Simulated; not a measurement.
System: AlP, space group F-43m (No. 216) (cell built by us, not taken from a database).

Input file:
```
crystal:
  lattice:
    - [0.0, 2.7285, 2.7285]
    - [2.7285, 0.0, 2.7285]
    - [2.7285, 2.7285, 0.0]
  atoms:
    - { symbol: Al, position: [0.0, 0.0, 0.0] }
    - { symbol: P, position: [0.25, 0.25, 0.25] }
basis:
  ecutwfc: 500
kpoints:
  mp_grid: { grid: [8, 8, 8] }
hamiltonian:
  xc: r2scan
  dispersion: d3bj
scf:
  occupations: { method: fixed }
output:
  eigenvalues: true
phonons:
  method: dfpt
  dielectric: true
  rigid_motions: translations
  eigenvectors: true
```

Command:
```bash
dft run input.yaml --threads 1 --pin off --max-ram 2560MiB --backend cpu --events-out ev --progress --plain --runs-dir out
```

How it was computed, with an electronic-structure code: optical phonons of an insulator on the approach to the zone centre along x, y and z with the field of polar modes, imaginary frequencies are negative; plane waves with PAW datasets. Level: r2SCAN with D3(BJ), no spin polarisation.

| setting | value |
| --- | --- |
| wave cutoff | 500 eV |
| k mesh | 8×8×8 |
| occupations | fixed |
| pressure | 0 GPa |

What does the calculation give for the polar optical modes, transverse and longitudinal, approaching the zone centre along x?

The transverse (TO, twofold) lines lie at 445.9 and the longitudinal (LO) ones at 506.4 cm⁻¹, the same along x, y and z by the cubic symmetry.

```tsv
at	frequency (cm⁻¹)	degeneracy	dipole strength ((D/Å)²/amu)
x	445.9	2	16
x	506.4	1	8.02
```

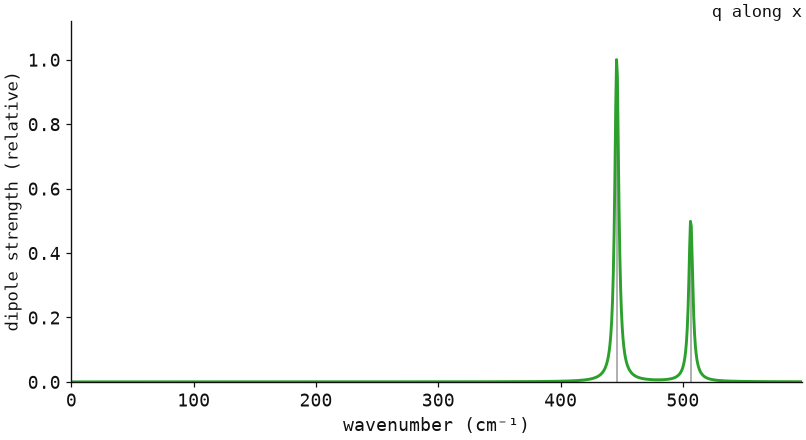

Lines are broadened by Lorentzians of 4 cm⁻¹ full width; the spectrum is scaled to its strongest line.

Keep in mind: dispersion damping borrowed.

Timing: the r2SCAN+D3(BJ) phonon run behind this needed 2.5 min of wall time on one thread of Arm Neoverse N1, with a peak memory of 1.2 GiB. The host was shared, so the time is rough. The program was a development build.
